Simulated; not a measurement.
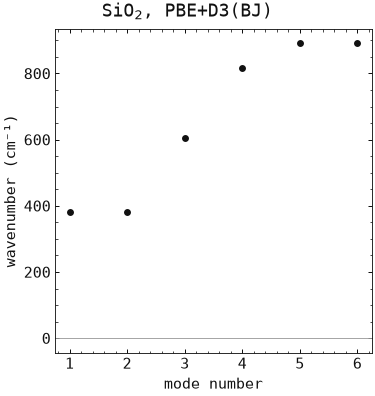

Method: harmonic phonon frequencies at the zone centre with atoms at rest in the given cell, without the long-range term of polar modes, the three translations left out, imaginary frequencies are negative; plane waves with PAW datasets, Γ-centred k mesh. Level: PBE with D3(BJ), no spin polarisation.

- wave cutoff: 420 eV
- k mesh: 8×8×6
- occupations: fixed
- pressure: 0 GPa
- phonon method: linear response

Structure:
```xyz
3
Lattice="2.8259 0.0000 0.0000 0.0000 2.8259 0.0000 0.0000 0.0000 4.2162" Properties=species:S:1:pos:R:3 pbc="T T T"
Si    0.0000    0.0000    0.0000
O     0.0000    1.4129    0.8582
O     1.4129    0.0000    3.3580
```

Caption: Zone-centre optical phonon frequencies (the three acoustic modes are left out) for SiO₂, space group P-4m2 (No. 115) (cell built by us, not taken from a database).

No frequency is imaginary, so the structure is stable to these displacements (zone-boundary modes weren't tested here). The highest mode lies at 890.6 cm⁻¹ (without the field of polar modes). The optical modes lie at 382.1 (×2), 605.6, 815.3, 890.6 (×2) cm⁻¹.

Timing: the PBE+D3(BJ) phonon run behind this needed 49 s of wall time on one thread of AMD EPYC 7R43 (Zen 3), with a peak memory of 0.64 GiB. Command: `dft run input.yaml --threads 1 --pin off --max-ram 2560MiB --backend cpu --events-out ev --progress --plain --runs-dir out`. The host was shared, so the time is rough. The program was a development build.
